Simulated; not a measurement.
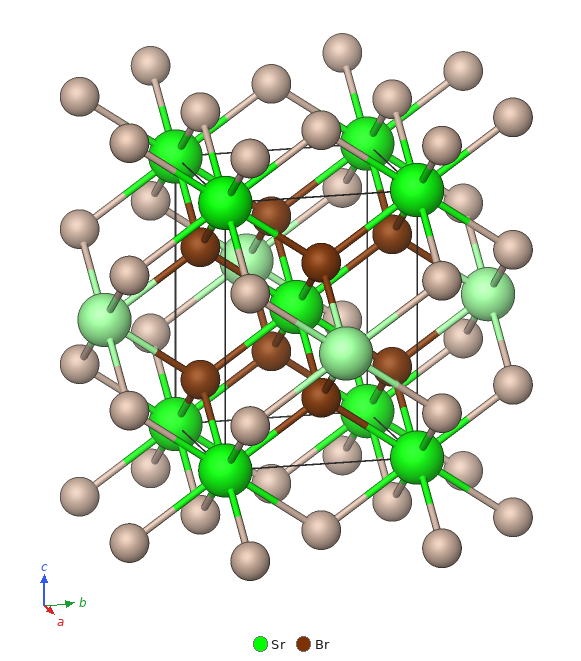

A ball-and-stick rendering, viewed slightly off an axis. The frame is the conventional unit cell; atoms at its boundary are shown with their periodic copies. Every bond is drawn to its end, so some atoms lie outside the box, in fainter colours.

SrBr2, space group Immm (No. 71), a = 5.150 Å, b = 5.322 Å, c = 7.405 Å, α = 90.00°, β = 90.00°, γ = 90.00°. It derives from a structure type filled with these elements by a generator (whether the compound takes this form wasn't checked). The cell was then strained or its atoms displaced on purpose. The program was used for an electronic-structure calculation on it.

This one geometry was computed with an electronic-structure code (DFT, plane waves, PAW) at three levels of theory: PBE, r2SCAN and HSE06. It was relaxed with r2SCAN and then strained.

How does the band gap change with the level of theory?

Answer. PBE: a gap of 4.19 eV, indirect; r2SCAN: a gap of 4.84 eV, indirect; HSE06: a gap of 5.32 eV, indirect.

Collect the results in a table.

Answer.
| level | cutoff (eV) | k-mesh of the run's cell | gap (eV) | pressure (GPa) |
| --- | --- | --- | --- | --- |
| PBE | 420 | 6×6×6 | 4.19 | 0.6 |
| r2SCAN | 500 | 6×6×6 | 4.84 | 0.0 |
| HSE06 | 420 | 4×4×4 | 5.32 | 0.1 |

Gaps are taken on the k-mesh, the band path or extra points of each run.

Wall times with 3 atoms in the input: PBE single point, 1.8 s; r2SCAN single point, 4.3 s; HSE06 single point, 27 s. They ran on 4 threads (processor not recorded). Launch command: `dft run input.yaml --threads 4 --pin off --max-ram 3686MiB --backend cpu --events-out ev --progress --plain --runs-dir out`. The times give a sense of scale, and aren't a controlled comparison. The program was a development build.
